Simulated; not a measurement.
```xyz
12
Lattice="5.2083 0.0000 0.0000 0.0000 5.2083 0.0000 0.0000 0.0000 5.2083" Properties=species:S:1:pos:R:3 pbc="T T T"
Tb    0.0000    0.0000    0.0000
Tb    2.6041    2.6041    0.0000
Tb    2.6041    0.0000    2.6041
Tb    0.0000    2.6041    2.6041
O     1.3021    1.3021    1.3021
O     3.9062    3.9062    1.3021
O     3.9062    1.3021    3.9062
O     1.3021    3.9062    3.9062
O     1.3021    1.3021    3.9062
O     3.9062    3.9062    3.9062
O     3.9062    1.3021    1.3021
O     1.3021    3.9062    1.3021
```

Space group Fm-3m; built by placing these elements on a known structure type; computed pressure about 5 GPa in this cell; not the lowest SCF solution found, which lies 4 meV/atom lower; Hubbard U of 6.05 eV on Tb f only; site moments Tb: +6.6 μB (×4) in one cell of 12 atoms, with smaller moments on O (up to +0.14 μB) (parallel moments (a ferromagnetic arrangement) in this solution); spin-polarised.

The calculation used DFT, PAW plane waves, r2SCAN+U.

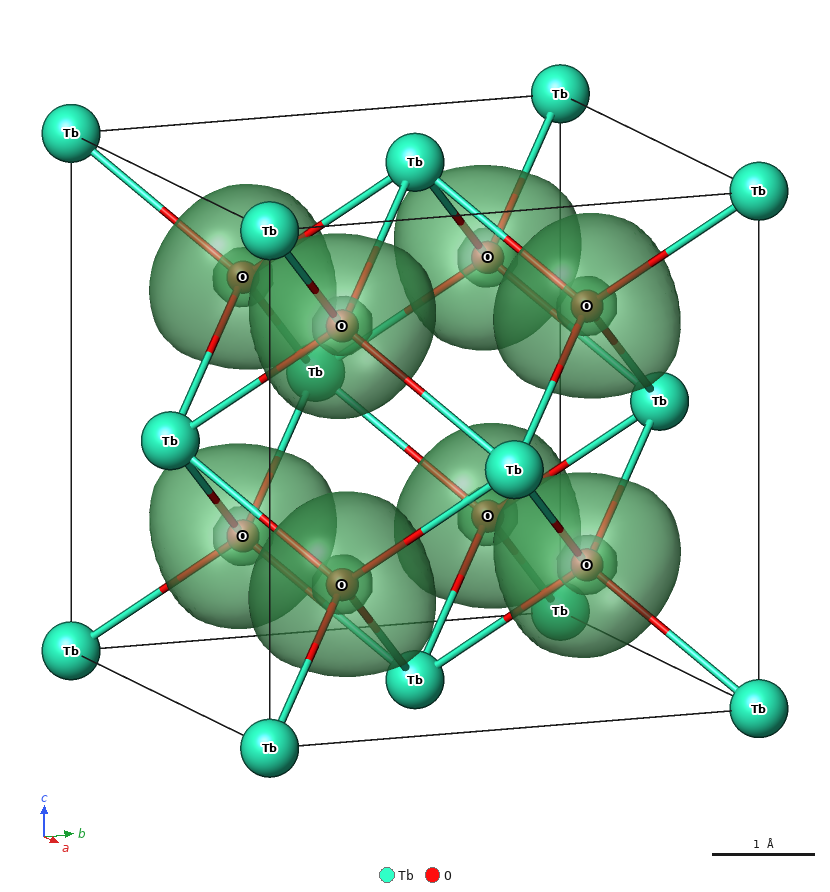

TbO2. Isosurface of the electron localisation function at 0.6 (green), seen slightly off an axis. Core shells are left out. Sticks mark near contacts.

Core electrons are frozen (PAW), and the valence fields are smoothed inside the atomic spheres.

**Where are the electrons localised?**

The surface consists of eight regions wrapped around O (the valence shell of each), counted in one cell of 12 atoms. Regions shared between cells count once. Profiles from the grid: Tb–O (2.26 Å): the ELF peaks at about 0.85 in the valence shell of O, 0.6 Å from its nucleus, and drops to about 0.15 between the two atoms: no shared electron pair shows on this line.

**Which way does charge flow, and how much by Bader's partition?**

Electrons move from Tb towards O. Bader charges: Tb +2.55 and O −1.28 e.

Timing: the run behind this (6 atoms in its input) needed 68 s on one thread (processor not recorded). The program was a development build.
